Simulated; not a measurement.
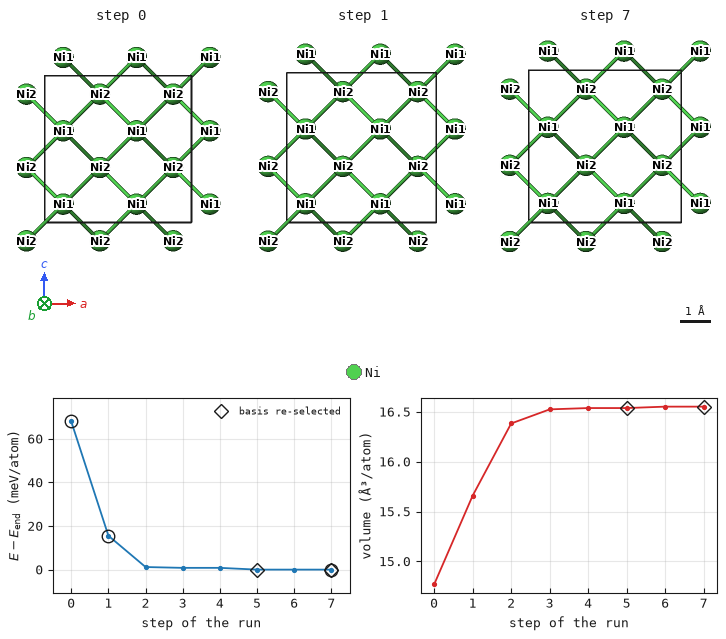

Frames of a relaxation of crystalline Ni (a generated structure, set up in Fd-3m), marked on the history of the run. The picture is a ball-and-stick view of the conventional cell (4 times the calculation's cell), seen along the b axis. Lengths and directions refer to the drawn axes.

Phase: diamond.

Method: DFT, PBE, plane waves (420 eV) with PAW, scalar-relativistic. Settings: plane-wave cutoff 420 eV; k-point mesh 11 × 11 × 11; occupations fermi dirac; smearing width 0.1 eV; no spin polarisation; cell and atoms relaxed; force threshold 0.01 eV/Å; at most 60 steps.

Describe the path.

Answer. No atom moves by more than 0.005 Å relative to the cell. Cell: a = b = c 4.907 → 5.097 Å (+3.9 %). Volume +12.1 %. Near-neighbour distances that change, for instance: Ni1–Ni2 2.125 → 2.207 Å. The space group stays Fd-3m (No. 227). Over 5 accepted moves (7 points after the start) the energy falls by 67.9 meV per atom. All forces vanish by symmetry, so only the cell relaxes. Pressure: 13.62 GPa at the start and 0.00 GPa at the end. At 2 points the geometry stayed and the basis and grid were re-selected for the new cell (energy shift of 0.8 meV per atom at most each time). Energy changes below include the shifts from bases selected anew. From step 0 to 1: volume +6.0 %, energy −52.4 meV per atom. From step 1 to 7: volume +5.7 %, energy −15.5 meV per atom.

Time and hardware: the PBE relaxation behind this (2 atoms in its input) needed 27 s on one thread of Intel Xeon Platinum 8259CL (Skylake/Cascade Lake). Launch command: `dft run input.yaml --threads 1 --pin off --max-ram 3584MiB --backend cpu --events-out ev --progress --plain --runs-dir out`. The host was shared with other jobs. The program was a development build.
